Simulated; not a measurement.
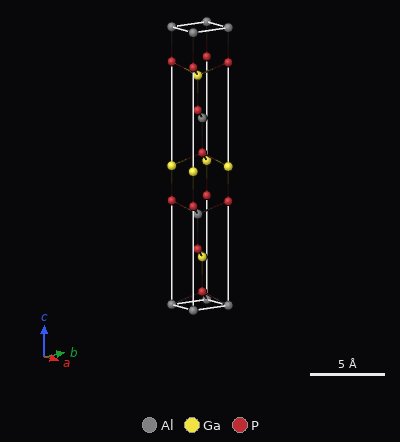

Figure 1. The structure (ball-and-stick view of the cell 3 times as large as that of the calculation, set on its symmetry axes, seen slightly off an axis).

## Single-point calculation of AlGaP2

AlGaP2 (4 atoms in the cell), computed with DFT, PBEsol, plane waves, PAW, no spin polarisation.

The structure was built on a prototype by a generator; it need not be a known phase. The run did not end well. The geometry comes from this level: r2SCAN.

**Input**
```yaml
crystal:
  lattice:
    - [1.9325469488, 1.1157565011, 6.3113310465]
    - [-1.9325469488, 1.1157565011, 6.3113310465]
    - [0.0, -2.2315130022, 6.3113310465]
  atoms:
    - { symbol: Al, position: [1.0001862368, 0.0001862368, 0.0001862368] }
    - { symbol: Ga, position: [0.4998881689, 0.4998881689, 0.4998881689] }
    - { symbol: P, position: [0.3749047532, 0.3749047532, 0.3749047532] }
    - { symbol: P, position: [0.8750208411, 0.8750208411, 0.8750208411] }
kpoints:
  mp_grid: { grid: [6, 6, 6] }
hamiltonian:
  xc: pbesol
scf:
  occupations: { method: fixed }
  n_extra_bands: 5
  max_iter: 2
output:
  forces: true
  stress: true
  eigenvalues: true
```

Command:
```bash
dft run input.yaml --threads 4 --pin off --max-ram 3686MiB --backend cpu --events-out ev --progress --plain --runs-dir out
```

**Log**
```
basis.fft_grid_basis auto: the FFT boxes are laid along the combinations [[1, 0, -1], [0, 1, -1], [0, 0, 1]] of the cell's own vectors, 3.865, 3.865 and 6.694 Å long. The dense box has 27×27×45 points. Along the cell's own vectors, as sized, it would have 45×45×45, 2.78 times as many. Of the 6 symmetry operations that the crystal satisfies within crystal.symmetry.tolerance (time reversal apart; of a slab, those that keep its plane) the dense box along the cell's own vectors carries 6, and the one as laid loses 4 of those. basis.fft_grid_basis: typed keeps the cell's own vectors: state it where this run's energies or levels are differenced outside the engine with another run's, or held beside a run that keeps those vectors.
scf.n_extra_bands = 5 over 13 filled bands (N_el = 26.0): the run solves 18 bands
Engine: dft, x86_64-unknown-linux-gnu
Pseudopotentials: kind: paw
Pseudopotential: Al, paw, valence charge 3, recommended cutoff 420 eV (normal), Al.paw
Pseudopotential: Ga, paw, valence charge 13, recommended cutoff 420 eV (normal), Ga.paw
Pseudopotential: P, paw, valence charge 5, recommended cutoff 420 eV (normal), P.paw
Functional definition: PBEsol
  exchange = pbesol_x
  correlation = pbesol_c
Crystal: 4 atoms, lattice volume = 81.653 Å³
Basis set: ecut = 420 eV, 1617 PW (Γ), FFT grids on a1−a3, a2−a3, a3, exchange–correlation on 54×54×90 points (8 copies of the dense FFT grid, shifted against one another)
Bands: 18, of which v1, the nominal top of the filled ones, is band 13 counted from 1 (12 counted from 0)
Symmetry: 6 space group operations
Space group: R3m (ITA 160), of the structure as read, at distance tolerance 4.3e-5 Å
k-points: 32 of 216 (time reversal used)
Non-local potential: Al, projectors of the file, l = 0: 2, l = 1: 2, l = 2: 1
Non-local potential: Ga, projectors of the file, l = 0: 2, l = 1: 2, l = 2: 3, l = 3: 1
Non-local potential: P, projectors of the file, l = 0: 2, l = 1: 2, l = 2: 2
PAW form: soft (Blöchl's): semilocal exchange-correlation on the pseudo side does not see the compensation charge
PAW frozen core: Al, regenerated for the run's functional, and the local potential with it (the file was generated under x = pbe(κ = 0.804, μ = 0.2195149727645171), c = pbe(β = 0.06672455060314922))
PAW frozen core: Ga, regenerated for the run's functional, and the local potential with it (the file was generated under x = pbe(κ = 0.804, μ = 0.2195149727645171), c = pbe(β = 0.06672455060314922))
PAW frozen core: P, regenerated for the run's functional, and the local potential with it (the file was generated under x = pbe(κ = 0.804, μ = 0.2195149727645171), c = pbe(β = 0.06672455060314922))
PAW one-centre angular grid: Al, 110 points (default); XC on 64 Gauss nodes
PAW one-centre angular grid: Ga, 590 points (default); XC on 64 Gauss nodes
PAW one-centre angular grid: P, 110 points (default); XC on 64 Gauss nodes
Initial density: superposition of atomic densities (neutral atoms: chi_scale 0, normalization atom), corrected by the library's trained network
Initial wavefunctions: pseudopotential atomic-orbital guess
Functional: x = pbesol(κ = 0.804, μ = 0.12345679012345678), c = pbesol(β = 0.046)
SCF iter   1: F=—  HF=-5749.773023 eV  |F-HF|=—  |Δ(HF+E_count)|=         —  Δρ=4.16e-3  dr2=2.27e-2  ethr=1.77e-3  ⟨swp⟩=9.1  Hψ=7670  notcnv=0
preconditioner: auto → none  [insulator: Δε(μ)=1.410 eV  Ē_g=12.527 eV  n_scr=16 (ndim 8)  ℏωp=21.0 eV  f_vac=0.000  ε∞_Penn≈3.8]
SCF iter   2: F=—  HF=-5749.766352 eV  |F-HF|=—  |Δ(HF+E_count)|=   6.67e-3  Δρ=1.10e-3  dr2=1.06e-3  ethr=8.73e-5  ⟨swp⟩=6.9  Hψ=3879  notcnv=0
Error: did not converge after 2 iterations: dr2 = 1.06e-3 (threshold 1.00e-7), under the density mixer `msr1`, which `scf.mixing.algorithm: auto` chose by the deck's other keys (type `scf.mixing.algorithm: msr1` to keep it); at k-index 0, counted from 0 in this SCF's own list of k-points, the highest band that the last eigensolve's fill by count filled, 5.949790 eV, and the lowest that it left empty, 7.720191 eV, lay 1.770e0 eV apart, the closest at any k-point: where those lie closer than the levels still move from one iteration to the next, and no symmetry of the run holds them equal, such a fill need not settle, and opposed starting moments at zero total moment, or else a narrow smearing, may settle it (`scf.occupations.method`, Limitations, in the input reference); raise `scf.max_iter`, which need not help a stalled SCF, or adjust the mixing (`scf.mixing`) or, under a smearing, its width (`scf.occupations.width`, in either direction: another width is another result); this SCF holds its density and magnetisation to the symmetry operations that it keeps, and cannot end on a state that breaks one of them: if the state sought breaks one, re-run with `crystal.symmetry.detect: false`, without `crystal.symmetry.time_reversal: true`, on a non-collinear deck whose state breaks time reversal, with `crystal.symmetry.time_reversal: false` beside it (there exact exchange or a DFT+U term alone can polarise the run; a magnetic state wants starting moments), where the deck allows it (that run may end on another state, and need not converge either); this run sums exchange and correlation on more points than the dense box has (`basis.xc_grid`), where a deck that converges on the dense box may not converge: try another level (where the key is left out runs that use forces, runs that use the stress, dielectric runs by a finite field, finite-displacement phonons, runs of phonons.displacement_patterns under a GGA or a meta-GGA, phonons by method: dfpt, dielectric runs by the response, runs on support functions, runs on PAW files under a meta-GGA or a hybrid on one, runs at kind: all_electron or under a hybrid on a GGA, runs under a text's formulas of a gradient, and runs on PAW files that evaluate rPW86 or Becke's exchange or LYP's correlation can take a finer level, which can go by the root key accuracy; a number is taken as typed), or, where it is served, `1`, the dense box, on which forces and the stress change with where the atoms sit on the grid; a lower level also moves a field's Born charges, by the response (dielectric, § Limitations, in the input reference) or by a finite field; under a meta-GGA, try another mixer (`scf.mixing.algorithm: anderson` or `broyden`); mind that the stability of the state on which such a run converges can go unchecked at the default of `scf.lower_state_search`; see `basis.xc_grid`, Limitations — the other mixer that `auto` picks from is left to try (`scf.mixing.algorithm: broyden`); it can need more iterations, either can converge an SCF that the other leaves open, and the two can end on different states; the input reference at `scf.mixing.algorithm` says more, and from which start to try it
```

**Outcome**

| quantity | value |
| --- | --- |
| outcome | not converged |
| space group (tolerance 0.01 Å) | R3m (160) |
| hardware | 4 threads of an x86-64 CPU, shared host |
| wall time | 0.95 s (CPU time 3 s) |
| peak memory | 0.41 GiB |

Some settings of this run were drawn to be unusual or wrong. The run did not converge: “did not converge after 2 iterations: dr2 = 1.06e-3 (threshold 1.00e-7), under the density mixer `msr1`, which `scf.mixing.algorithm: auto` chose by the deck's other keys (type `scf.mixing.algorithm: msr1` to keep it) …” Its last values are not results.
